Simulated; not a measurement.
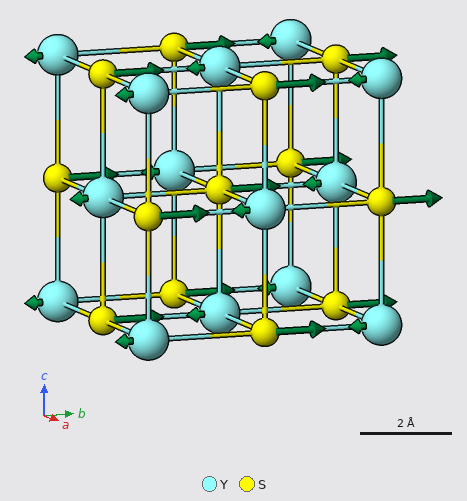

One vibrational mode of crystalline YS (a generated structure) at the zone centre. The green arrows give the relative displacements of the atoms. The picture is a ball-and-stick view of the conventional cell (4 times the calculation's cell), seen from a free direction. Lengths and directions refer to the drawn axes.

Method: DFT PBE, scalar-relativistic, plane waves, PAW. Set-up: plane-wave cutoff 420 eV; k-point mesh 20 × 20 × 20; occupations fermi dirac; smearing width 0.15 eV; no spin polarisation.

The frequencies depend somewhat on the k-mesh and the smearing.

Q: Describe the mode and give its frequency.

A: This is the T₁u mode (triply degenerate; one member of the set is drawn) at 278 cm⁻¹, the only optical level, infrared-active by symmetry. The S sublattice moves against the Y sublattice, along b; it stretches the shortest S–Y bonds (2.77 Å); the kinetic energy is shared as S 73 %, Y 27 %. The crystal is a metal, so free carriers screen the infrared response.

The PBE phonon run behind this took 90 s on one thread of Intel Xeon at 2.7 GHz, with a peak memory of 1.3 GiB. Launch command: `dft run input.yaml --threads 1 --pin off --max-ram 2560MiB --backend cpu --events-out ev --progress --plain --runs-dir out`. The host was shared with other jobs. The program was a development build.
